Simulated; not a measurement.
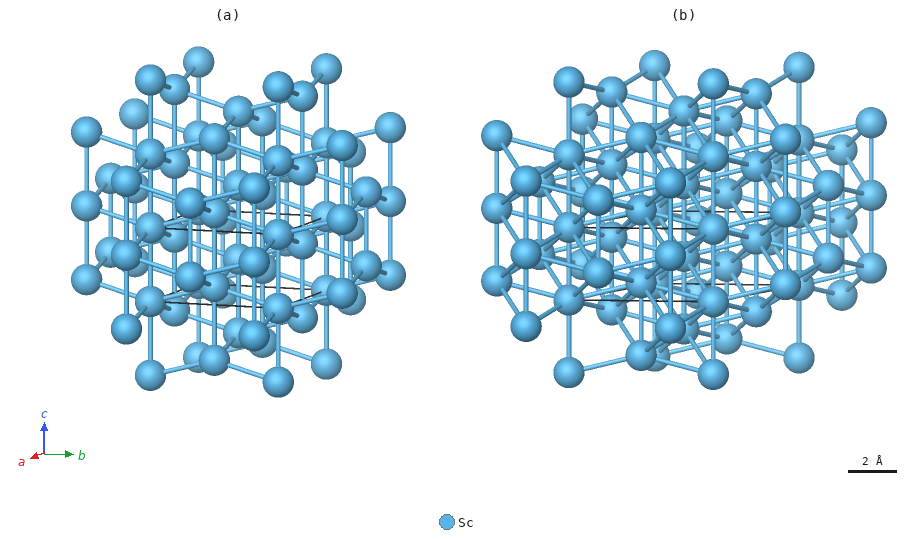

The structure of crystalline Sc (a generated structure, set up in I4_1/amd) before (left) and after (right) a relaxation, at one scale.

A ball-and-stick model of the conventional cell (2 times the calculation's cell), repeated 1 × 1 × 2 with one cell outlined, seen slightly off an axis. Lengths and directions refer to the drawn axes.

Phase: beta-Sn type.

All numbers below come from DFT, r2SCAN, plane waves (500 eV) with PAW, scalar-relativistic. Set-up: plane-wave cutoff 500 eV; k-point mesh 11 × 11 × 8; occupations fermi dirac; smearing width 0.1 eV; no spin polarisation; cell and atoms relaxed; force threshold 0.01 eV/Å; at most 60 steps.

Question: Summarise the run.

Answer: Over 16 accepted moves (19 points after the start) the energy falls by 0.622 eV per cell of the calculation. The largest force component goes from 0.00025 to under 0.0001 eV/Å. The pressure goes from −2.91 to 0.00 GPa. The SCF was repeated 3 times at an unchanged geometry on a basis and grid sized afresh for the cell, which shifted the energy by 12.7 meV per cell of the calculation at most. No atom moves by more than 0.005 Å relative to the cell. The volume changes by −5.2 %, with a = b 5.772 → 6.127 Å (+6.1 %), c 3.152 → 3.101 Å (−1.6 %), γ 90.0° → 121.2°. Some distances before and after: Sc–Sc 4.375 → 3.383 Å, Sc–Sc 2.992 → 3.160 Å, Sc–Sc 3.152 → 3.101 Å. New near contacts form: Sc–Sc (4.38 → 3.38 Å). Among the angles between lasting bonds that change: Sc–Sc–Sc 94.0° → 64.7°, Sc–Sc–Sc 94.0° → 123.2°, Sc–Sc–Sc 149.5° → 151.6°. The space group (tolerance 0.01 Å) goes from I4_1/amd (No. 141) to Fddd (No. 70). The run took 13 min on 1 thread of Intel(R) Xeon(R) Platinum 8259CL CPU @ 2.50GHz (Skylake/Cascade Lake), on a shared host, peak memory 0.95 GiB.
